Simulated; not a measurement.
**Sn: geometry relaxation**

System: Sn (Im-3m, 1 atom in the cell).
Method: DFT, PBE, plane waves, PAW, no spin polarisation.

The structure was built on a prototype by a generator; it need not be a known phase.

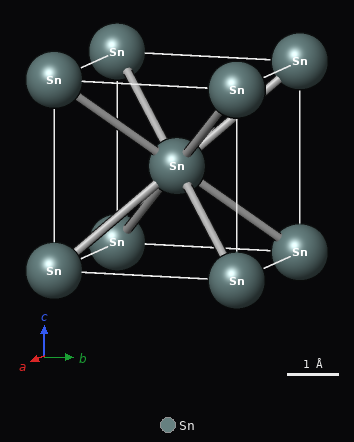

Figure 1. The starting structure (ball-and-stick view of the cell 2 times as large as that of the calculation, set on its symmetry axes, seen slightly off an axis). An atom can appear more than once, as a periodic image. Near neighbours in the periodic cell (some may lie outside the picture): Sn has 8 Sn at 3.31 Å.

**Input**
```yaml
crystal:
  lattice:
    - [-1.9129311828, 1.9129311828, 1.9129311828]
    - [1.9129311828, -1.9129311828, 1.9129311828]
    - [1.9129311828, 1.9129311828, -1.9129311828]
  atoms:
    - { symbol: Sn, position: [0.0, 0.0, 0.0] }
kpoints:
  mp_grid: { grid: [16, 16, 16] }
scf:
  occupations: { method: fermi_dirac, width: 0.1 }
hamiltonian:
  xc: pbe
  pseudopotentials: { kind: paw }
output:
  forces: true
  stress: true
  write_density: true
  write_potential: true
  elf: true
  volumetric_format: npy
relax:
  f_tol: 0.005
  max_steps: 40
  cell: {}
basis:
  ecutrho_ratio: 12
```

Hardware: 2 threads of Arm Neoverse V1, 24 GiB of memory available, shared host.

Run as:
```bash
dft run input.yaml --threads 2 --pin off --max-ram 4096MiB --backend cpu --events-out ev --progress --plain --runs-dir out
```

**Log**
```
Engine: dft, aarch64-unknown-linux-gnu
Pseudopotentials: kind: paw
Pseudopotential: Sn, paw, valence charge 14, recommended cutoff 420 eV (normal), Sn.paw
Functional definition: PBE
  parameter kappa = 0.804
  parameter beta = 0.06672455060314922
  exchange = pbe_x(kappa = kappa, mu = beta*pi^2/3)
  correlation = pbe_c(beta = beta)
Crystal: 1 atoms, lattice volume = 28.000 Å³
Basis set: ecut = 420 eV, 555 PW (Γ), exchange–correlation on 80×80×80 points (8 copies of the dense FFT grid, shifted against one another)
Bands: 11, of which v1, the nominal top of the filled ones, is band 7 counted from 1 (6 counted from 0)
Symmetry: 48 space group operations
Space group: Im-3m (ITA 229), of the structure as read, at distance tolerance 3.0e-5 Å
k-points: 145 of 4096
Non-local potential: Sn, projectors of the file, l = 0: 2, l = 1: 2, l = 2: 2, l = 3: 2
PAW form: soft (Blöchl's): semilocal exchange-correlation on the pseudo side does not see the compensation charge
PAW one-centre angular grid: Sn, 590 points (default); XC on 64 Gauss nodes
Initial density: superposition of atomic densities (neutral atoms: chi_scale 0, normalization atom), corrected by the library's trained network
Initial wavefunctions: pseudopotential atomic-orbital guess
Functional: x = pbe(κ = 0.804, μ = 0.2195149727645171), c = pbe(β = 0.06672455060314922)
SCF iter   1: F=—  HF=-6024.148808 eV  |F-HF|=—  |Δ(HF+E_count)|=         —  Δρ=5.66e-4  dr2=3.88e-5  ethr=1.77e-3  ⟨swp⟩=5.0  Hψ=9257  notcnv=0
preconditioner: auto → Kerker (q_TF=auto, 2.431 Å⁻¹)  [metal: Δε(μ)=0.028 eV  Ē_g=23.081 eV  σ=0.100 eV  W_gap=0.07  n_scr=12 (ndim 8)  ℏωp=26.3 eV  f_vac=0.000  D(μ)=0.62/eV (n_scr^D=0)]
SCF iter   2: F=—  HF=-6024.148302 eV  |F-HF|=—  |Δ(HF+E_count)|=   5.05e-4  Δρ=3.55e-4  dr2=1.63e-5  ethr=2.77e-7  ⟨swp⟩=2.8  Hψ=3894  notcnv=0
SCF iter   3: F=—  HF=-6024.148320 eV  |F-HF|=—  |Δ(HF+E_count)|=   1.78e-5  Δρ=1.96e-4  dr2=5.48e-6  ethr=1.17e-7  ⟨swp⟩=2.0  Hψ=2413  notcnv=0
SCF iter   4: F=—  HF=-6024.148328 eV  |F-HF|=—  |Δ(HF+E_count)|=   7.58e-6  Δρ=9.03e-5  dr2=1.13e-6  ethr=3.91e-8  ⟨swp⟩=2.0  Hψ=1842  notcnv=0
iter 5 did not close the SCF: its close was put off for the readings that it lacked (scf_convergence_deferred on its scf_iter line)
SCF iter   5: F=-6024.148329 eV  HF=-6024.148329 eV  |F-HF|=7.48e-8  |Δ(HF+E_count)|=   1.80e-6  Δρ=1.99e-5  dr2=5.47e-8  ethr=8.11e-9  ⟨swp⟩=2.0  Hψ=1876  notcnv=0
SCF iter   6: F=-6024.148329 eV  HF=-6024.148329 eV  |F-HF|=1.96e-9  |Δ(HF+E_count)|=   8.14e-8  Δρ=3.13e-6  dr2=2.75e-9  ethr=3.91e-10  ⟨swp⟩=5.6  Hψ=7936  notcnv=0
SCF 1 converged in 6 iterations: F = -6024.148329 eV  dr2 = 2.75e-9
  greatest PAW one-centre occupation: 0.991 electrons in one spin orbital (limit 2), on the Sn atom at site 0 (counted from 0), in its partial waves of l = 2
relax step   1: F+E_penalty+E_count = -6024.14832946 eV  Δ(F+E_penalty+E_count) = +0.000e0 eV  max|allowed force component| = 0.000e0 eV/Å  Δτ_max = 0.0000 Å  P = -0.433 GPa  Ω = 28.000 Å³  (6 SCF iters, dr2 threshold 1.00e-7 eV, accepted)
Crystal: 1 atoms, lattice volume = 27.736 Å³
Initial density: handed on by an earlier stage of this run
Initial wavefunctions: those handed on with the density
iter 1 solved again at ethr=8.66e-8 eV; its pass at ethr=3.10e-3 eV (dr2=1.21e-5 eV) is discarded
SCF iter   1: F=—  HF=-6024.148739 eV  |F-HF|=—  |Δ(HF+E_count)|=         —  Δρ=1.24e-4  dr2=3.26e-6  ethr=8.66e-8  ⟨swp⟩=3.0  Hψ=14062  notcnv=0
preconditioner: auto → Kerker (q_TF=auto, 2.434 Å⁻¹)  [metal: Δε(μ)=0.041 eV  Ē_g=23.124 eV  σ=0.100 eV  W_gap=0.10  n_scr=12 (ndim 8)  ℏωp=26.4 eV  f_vac=0.000  D(μ)=0.63/eV (n_scr^D=0)]
SCF iter   2: F=—  HF=-6024.148739 eV  |F-HF|=—  |Δ(HF+E_count)|=   9.70e-8  Δρ=8.25e-5  dr2=1.31e-6  ethr=2.33e-8  ⟨swp⟩=1.0  Hψ=1606  notcnv=0
SCF iter   3: F=-6024.148739 eV  HF=-6024.148739 eV  |F-HF|=7.55e-10  |Δ(HF+E_count)|=   2.03e-7  Δρ=1.39e-5  dr2=5.04e-8  ethr=7.14e-10  ⟨swp⟩=6.3  Hψ=8515  notcnv=0
SCF 2 converged in 3 iterations: F = -6024.148739 eV  dr2 = 5.04e-8
relax step   2: F+E_penalty+E_count = -6024.14873922 eV  Δ(F+E_penalty+E_count) = -4.098e-4 eV  max|allowed force component| = 0.000e0 eV/Å  Δτ_max = 0.0000 Å  P = +0.003 GPa  Ω = 27.736 Å³  energy of the carried Pulay correction = +5.265e-5 eV  (3 SCF iters, dr2 threshold 1.00e-7 eV, accepted)
Initial wavefunctions: pseudopotential atomic-orbital guess (no wavefunctions were taken with the density)
iter 1 solved again at ethr=4.83e-8 eV; its pass at ethr=3.10e-3 eV (dr2=6.76e-6 eV) is discarded
SCF iter   1: F=—  HF=-6024.148687 eV  |F-HF|=—  |Δ(HF+E_count)|=         —  Δρ=1.70e-5  dr2=5.49e-8  ethr=4.83e-8  ⟨swp⟩=2.9  Hψ=13340  notcnv=0
preconditioner: auto → Kerker (q_TF=auto, 2.434 Å⁻¹)  [metal: Δε(μ)=0.041 eV  Ē_g=23.126 eV  σ=0.100 eV  W_gap=0.10  n_scr=12 (ndim 8)  ℏωp=26.4 eV  f_vac=0.000  D(μ)=0.63/eV (n_scr^D=0)]
SCF iter   2: F=—  HF=-6024.148687 eV  |F-HF|=—  |Δ(HF+E_count)|=   2.38e-7  Δρ=1.08e-5  dr2=2.47e-8  ethr=3.92e-10  ⟨swp⟩=1.7  Hψ=1718  notcnv=0
SCF iter   3: F=—  HF=-6024.148687 eV  |F-HF|=—  |Δ(HF+E_count)|=   2.28e-9  Δρ=9.89e-7  dr2=9.38e-11  ethr=1.76e-10  ⟨swp⟩=2.1  Hψ=1876  notcnv=0
SCF iter   4: F=-6024.148687 eV  HF=-6024.148687 eV  |F-HF|=4.55e-12  |Δ(HF+E_count)|=  1.99e-10  Δρ=2.09e-7  dr2=5.37e-12  ethr=1.00e-12  ⟨swp⟩=6.3  Hψ=6946  notcnv=0
SCF 3 converged in 4 iterations: F = -6024.148687 eV  dr2 = 5.37e-12
relax step   3: F+E_penalty+E_count = -6024.14868704 eV  Δ(F+E_penalty+E_count) = +5.218e-5 eV  max|allowed force component| = 0.000e0 eV/Å  Δτ_max = 0.0000 Å  P = +0.003 GPa  Ω = 27.736 Å³  stress off target by 2.82e-3 GPa  SCF on the basis re-selected at this cell (its energy is not comparable with the rows above)  (4 SCF iters)
```

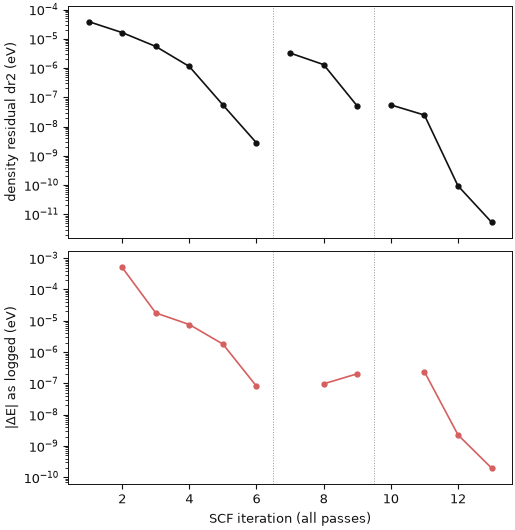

Figure 2. Convergence of the self-consistent field: density residual dr2 and size of the energy change against the SCF iteration. The dotted lines part the SCF passes of the relaxation: geometry steps, rejected trials and re-solves on a re-selected basis. The passes take 6, 3 and 4 iterations.

```
basis re-selected at this cell: Δ(F+E_penalty+E_count) = +5.218e-5 eV, ΔP = -0.000 GPa vs the last step (what re-selecting the basis moved, of the pressure what is left beyond the Pulay correction that the steps carried, after the strain that the cell walked since its last selection, with what the two solves' SCF thresholds leave and, on support functions, any second-order correction that the steps lacked; it is no measure of the basis error at this ecutwfc). This SCF's stress stands 2.82e-3 GPa from its target on what of the cell is left free (relax.cell.stress_tol is 5.00e-2 GPa) and its largest allowed force component is 0.00e0 eV/Å (relax.f_tol is 5.00e-3 eV/Å): within both
SCF converged after 4 iterations
Free energy (F): -6024.148687 eV
Harris-Foulkes:  -6024.148687 eV  (|F-HF|=4.55e-12)
Internal energy: -6024.128228 eV  (E = F + TS)
E sigma→0 (E₀):  -6024.138458 eV
Entropy (-TS):   -0.020459 eV (-20.459 meV/atom)
Fermi energy:    10.540891 eV
--- Per-component energies (eV) ---
  E_band       = -84.814157
  E_kinetic    = 185.716185
  E_local      = -837.141362  (includes V_loc(G=0)·N_el)
  E_nonlocal   = -32.719157
  E_hartree    = 524.115417
  E_xc         = -382.782076
  E_vxc        = -96.160507  (∫ρ·V_xc dr)
  E_paw        = -4134.746631  (= ΣΔE_a)
  E_vpaw       = -352.740091  (= ΣTr[D̂ρ^β])
  E_aug_tail   = -0.000000  (compensation charges beyond the density's cutoff)
  E_ewald      = -1346.570604
  E_smearing   = -0.020459  (= −TS)
  E_closure    = -0.000000  (closes the sum)
  Σ components = -6024.148687   (vs F -6024.148687, Δ=0.00e0)
--- Forces (eV/Å), atoms counted from 1 ---
  atom   1  Sn    -0.00000000     0.00000000     0.00000000
  max |Σ_I F_I| component: 3.12e-31 eV/Å
--- Stress (GPa, compression-positive) ---
        0.002816      -0.000000       0.000000
       -0.000000       0.002816       0.000000
        0.000000       0.000000       0.002816
  P = ⅓ Tr σ = 0.0028 GPa (0.028 kbar)
--- Band table (eV; the first three rows and the last of 145) ---
  k-point 0: bands = ["-10.9885", "-10.9885", "-10.9885", "-10.8585", "-10.8585", "-0.3757", "18.3498", "18.3498", "18.3498", "22.6273", "22.6273"]
  k-point 1: bands = ["-10.9901", "-10.9860", "-10.9807", "-10.8604", "-10.8588", "-0.2920", "17.6074", "18.0134", "18.2428", "21.6106", "21.8575"]
  k-point 2: bands = ["-10.9947", "-10.9794", "-10.9585", "-10.8653", "-10.8594", "-0.0407", "15.9261", "17.2610", "17.9340", "20.6729", "21.0234"]
  k-point 144: bands = ["-11.0059", "-11.0059", "-10.7991", "-10.7991", "-10.7991", "7.9808", "10.1116", "10.1116", "10.1116", "14.4025", "14.4025"]
--- Relaxed structure (2 steps of the walk, 2 accepted, 1 SCFs on fresh bases) ---
  F+E_penalty+E_count = -6024.14868704 eV   max|allowed force component| = 0.000e0 eV/Å   (the final SCF, on the basis selected at the relaxed cell)
  cell:  # Å, volume = 27.7361 Å³
    - [-1.9069032805852304, 1.9069032805852304, 1.9069032805852304]
    - [1.9069032805852304, -1.9069032805852304, 1.9069032805852304]
    - [1.9069032805852304, 1.9069032805852304, -1.9069032805852304]
  atoms:
    - { symbol: Sn, position: [0.0, 0.0, 0.0] }
```

**File rho_z.tsv**
```
# z_ang	rho[e/angstrom^3]
# format = dft-planar-average/11
# lattice	-1.906903281	1.906903281	1.906903281
# lattice	1.906903281	-1.906903281	1.906903281
# lattice	1.906903281	1.906903281	-1.906903281
# sites	1
# site	50	0.000000000	0.000000000	0.000000000
0.000000	1.278196e0
0.082571	1.255519e0
0.165143	1.190453e0
0.247714	1.091202e0
0.330285	9.693713e-1
0.412857	8.375789e-1
0.495428	7.072257e-1
0.577999	5.869654e-1
0.660571	4.820964e-1
0.743142	3.947688e-1
0.825713	3.247040e-1
0.908285	2.700892e-1
0.990856	2.283959e-1
1.073427	1.969919e-1
1.155999	1.735203e-1
1.238570	1.560795e-1
1.321141	1.432556e-1
1.403713	1.340686e-1
1.486284	1.278802e-1
1.568855	1.243029e-1
1.651427	1.231317e-1
1.733998	1.243029e-1
1.816569	1.278802e-1
1.899141	1.340686e-1
1.981712	1.432556e-1
2.064283	1.560795e-1
2.146855	1.735203e-1
2.229426	1.969919e-1
2.311997	2.283959e-1
2.394569	2.700892e-1
2.477140	3.247040e-1
2.559711	3.947688e-1
2.642283	4.820964e-1
2.724854	5.869654e-1
2.807425	7.072257e-1
2.889997	8.375789e-1
2.972568	9.693713e-1
3.055139	1.091202e0
3.137711	1.190453e0
3.220282	1.255519e0
```

**Trajectory as extended XYZ (Å, eV, eV/Å), 3 frames, from step=1 to step=3**
```
1
Lattice="-1.9129 1.9129 1.9129 1.9129 -1.9129 1.9129 1.9129 1.9129 -1.9129" Properties=species:S:1:pos:R:3:forces:R:3 step=1 energy=-6024.14833 pressure_GPa=-0.43
Sn    0.0000    0.0000    0.0000    0.0000   0.0000   0.0000
1
Lattice="-1.9069 1.9069 1.9069 1.9069 -1.9069 1.9069 1.9069 1.9069 -1.9069" Properties=species:S:1:pos:R:3:forces:R:3 step=2 energy=-6024.14874 pressure_GPa=0.00
Sn    0.0000    0.0000    0.0000    0.0000   0.0000   0.0000
1
Lattice="-1.9069 1.9069 1.9069 1.9069 -1.9069 1.9069 1.9069 1.9069 -1.9069" Properties=species:S:1:pos:R:3:forces:R:3 step=3 energy=-6024.14869 pressure_GPa=0.00
Sn    0.0000    0.0000    0.0000    0.0000   0.0000   0.0000
```

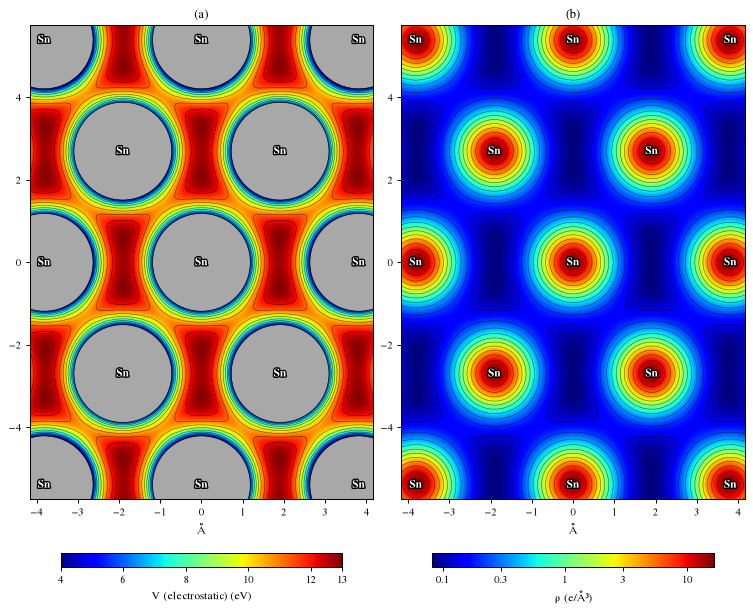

Figure 3. (a) electrostatic potential (local pseudopotential plus Hartree) felt by an electron; (b) valence pseudo-density on the (110) plane of the conventional cell. Grey discs, where drawn, cover atomic cores. Sn–Sn (3.30 Å): ρ at the midpoint is about 0.16 e/Å³. Away from the nuclei the density in this plane falls to 0.08 e/Å³ at its lowest. Outside the cores the potential energy rises away from the atoms and is highest about 2.0 Å from the nearest atoms; outside the discs it spans about 8 eV, and its zero is arbitrary. In a PAW calculation such maps are meaningful between the atoms, not at the nuclei.

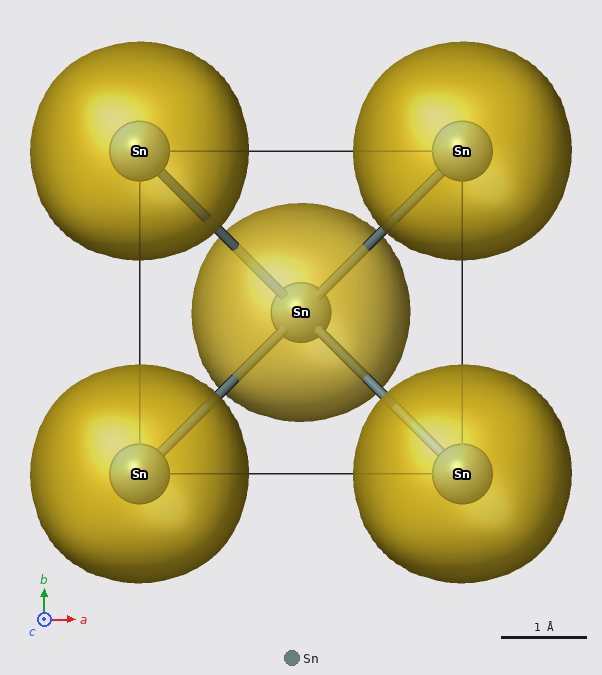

Figure 4. Isosurface of the valence charge density (pseudo) at 0.2 e/Å³ (yellow), seen along the c axis. Sticks mark near contacts. The outline is the cell set on symmetry axes. At this value the density breaks into separate islands; it holds about 85 % of the electrons treated as valence (semicore included). It is pinched off along the Sn–Sn (3.30 Å) contacts. On the grid the lowest density along these lines, outside the cores, is 0.16 e/Å³ (Sn–Sn, 3.30 Å).

**Summary**

- outcome: converged
- space group (tolerance 0.01 Å): Im-3m (229)
- electrons treated: 14
- free energy: −6024.1487 eV
- Fermi energy: 10.541 eV
- pressure: 0.00 GPa
- final volume: 27.74 Å³
- largest force (length of the vector) at the end: under 0.001 eV/Å
- final cell: a = 3.303 Å, b = 3.303 Å, c = 3.303 Å, α = 109.47°, β = 109.47°, γ = 109.47°
- wall time: 4.2 s (CPU time 8.1 s)
- peak memory: 0.39 GiB

Settings noted for this run: basis.ecutrho_ratio = 12.
